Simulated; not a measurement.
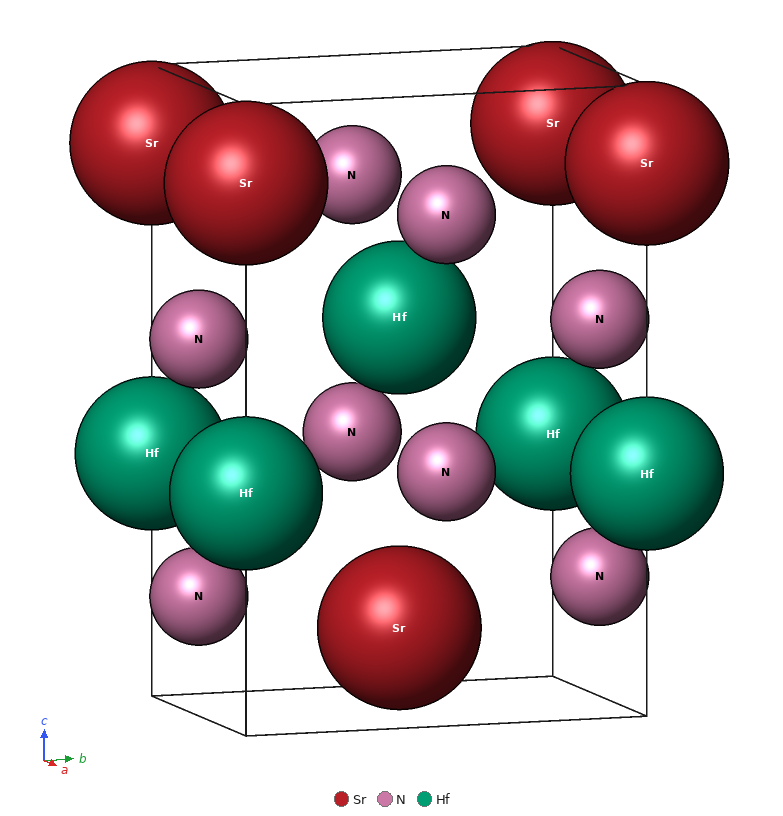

Figure: spheres-only view slightly off an axis. One conventional unit cell is framed, with atoms on its boundary repeated.

SrHfN₂, space group Pmmn (No. 59), a = 3.309 Å, b = 4.801 Å, c = 7.230 Å, α = 90.00°, β = 90.00°, γ = 90.00°. The structure comes from a structure type filled with these elements by a generator (whether the compound takes this form wasn't checked). Earlier steps of the study may have refined or changed the cell and positions. A calculation with the program used it as input.

This one geometry was computed with an electronic-structure code (DFT, plane waves, PAW) at five levels of theory: r2SCAN, HSE06, PBE0, PBE and PBE with spin-orbit coupling. It was relaxed beforehand with r2SCAN.

### Which level gives the highest pressure at this volume, and what does that say about its equilibrium volume?

Highest: PBE (2.3 GPa) and PBE with spin-orbit coupling (2.1 GPa), which points to the largest equilibrium volume. Lowest, with the smallest volume: r2SCAN (0.0 GPa), HSE06 (-0.5 GPa) and PBE0 (-0.4 GPa). Levels within 0.5 GPa of each other can't be told apart.

### How does the band gap change with the level of theory?

PBE with spin-orbit coupling: a gap of 0.70 eV, indirect; PBE: a gap of 0.72 eV, indirect; r2SCAN: a gap of 1.03 eV, indirect; HSE06: a gap of 1.61 eV, indirect; PBE0: a gap of 2.26 eV, indirect.

### Collect the results in a table.

| level | cutoff (eV) | k-mesh of the run's cell | gap (eV) | pressure (GPa) |
| --- | --- | --- | --- | --- |
| r2SCAN | 500 | 8×6×4 | 1.03 | 0.0 |
| HSE06 | 420 | 4×4×2 | 1.61 | -0.5 |
| PBE0 | 420 | 4×4×2 | 2.26 | -0.4 |
| PBE | 420 | 8×6×4 | 0.72 | 2.3 |
| PBE with spin-orbit coupling | 420 | 8×6×4 | 0.70 | 2.1 |

Gaps are taken on the k-mesh, the band path or extra points of each run.

Timing: 5 timed runs behind this (inputs of 8 atoms) took 12 to 74 s of wall time each (median 25 s), on 2 threads of AMD EPYC 7R13 (Zen 3), plus one NVIDIA H100 GPU for 3 of the runs. Among them: PBE band structure, 18 s on 2 threads; r2SCAN single point, 25 s on 2 threads; HSE06 single point, 40 s on one NVIDIA H100 GPU, with 2 threads; PBE0 single point, 74 s on one NVIDIA H100 GPU, with 2 threads. This isn't a like-for-like benchmark. The hosts were shared, and the program was a development build.
